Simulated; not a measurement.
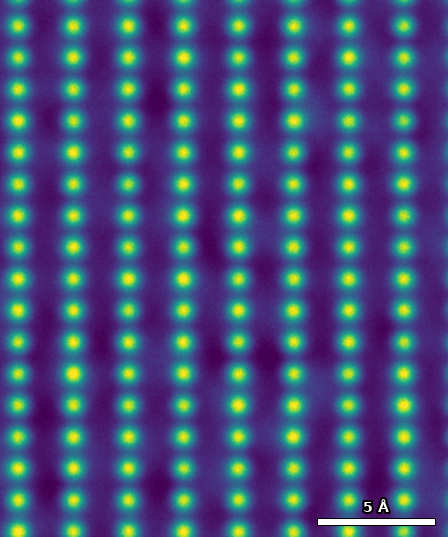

HAADF-like image of Pt (P6_3/mmc, No. 194). Simulation: incoherent imaging, intensity Z^1.7 per atom, probe width 0.76 Å, thin sample. The probe carries 25 % of its weight in a tail 2.5 times as wide. Shot noise and the speckle of an amorphous layer were added. Structure: the geometry given to an electronic-structure calculation, possibly off equilibrium; the starting structure was generated, so it need not be a known form of this composition.

```cif
data_structure
_symmetry_space_group_name_H-M 'P6_3/mmc'
_symmetry_Int_Tables_number 194
_cell_length_a 2.7333
_cell_length_b 2.7333
_cell_length_c 4.7634
_cell_angle_alpha 90.000
_cell_angle_beta 90.000
_cell_angle_gamma 120.000
_cell_volume 30.82
loop_
_atom_site_label
_atom_site_type_symbol
_atom_site_symmetry_multiplicity
_atom_site_Wyckoff_symbol
_atom_site_fract_x
_atom_site_fract_y
_atom_site_fract_z
_atom_site_occupancy
Pt1 Pt 2 c 0.33333 0.66667 0.25000 1
```

Question: Along which zone axis is the crystal seen: [201], [101], [210] or [100]? (Directions equivalent by symmetry count as one.)

Answer: [210]. The projected cells are 1.80 × 2.53 Å, 111° for [201]; 2.37 × 2.65 Å, 117° for [101]; 1.37 × 2.38 Å, 90° for [210]; 2.37 × 4.76 Å, 90° for [100], and the image repeats as the [210] one does.

A run of the calculation behind this (2 atoms in its input) took 2 min of wall time on 2 threads of Arm Neoverse V1, with a peak memory of 1.6 GiB. Launch command: `dft run input.yaml --threads 2 --pin off --max-ram 6144MiB --backend cpu --events-out ev --progress --plain --runs-dir out`. The host was shared with other jobs. The program was a development build.
